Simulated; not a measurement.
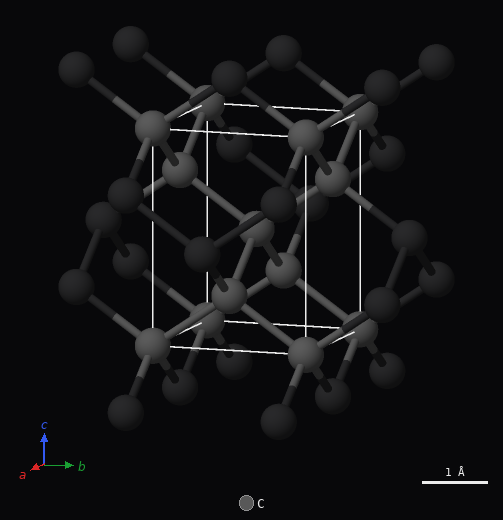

The figure gives a ball-and-stick picture of the atoms, viewed slightly off an axis. The wireframe shows the conventional unit cell. Neighbours across the faces are drawn wherever a bond reaches them, in fainter colours.

C, space group I4_1/amd (No. 141), a = 2.517 Å, b = 2.517 Å, c = 3.419 Å, α = 90.00°, β = 90.00°, γ = 90.00°. The structure was taken from a structure type filled with this element by a generator (whether the element takes this form wasn't checked). The cell was then strained or its atoms displaced on purpose. It went into a calculation with the program.

This one geometry was computed with an electronic-structure code (DFT, plane waves, PAW) at three levels of theory: r2SCAN, HSE06 and PBE. It was relaxed with r2SCAN and then strained.

> Which level gives the highest pressure at this volume, and what does that say about its equilibrium volume?

Highest: PBE (23.8 GPa), which points to the largest equilibrium volume. Lowest, with the smallest volume: HSE06 (13.9 GPa). Levels within 0.5 GPa of each other can't be told apart.

> How does the band gap change with the level of theory?

PBE: a gap of 3.22 eV, indirect; r2SCAN: a gap of 3.39 eV, indirect; HSE06: a gap of 4.29 eV, indirect.

> Collect the results in a table.

| level | cutoff (eV) | k-mesh of the run's cell | gap (eV) | pressure (GPa) |
| --- | --- | --- | --- | --- |
| r2SCAN | 500 | 12×12×12 | 3.39 | 19.8 |
| HSE06 | 420 | 8×8×8 | 4.29 | 13.9 |
| PBE | 420 | 12×12×12 | 3.22 | 23.8 |

Gaps are taken on the k-mesh, the band path or extra points of each run.

Wall times with 2 atoms in the input: PBE single point, 0.31 s; r2SCAN single point, 0.58 s; HSE06 single point, 4.4 s. They ran on 4 threads (processor not recorded). Launch command: `dft run input.yaml --threads 4 --pin off --max-ram 3686MiB --backend cpu --events-out ev --progress --plain --runs-dir out`. Each time covers all that its run computed. The program was a development build.
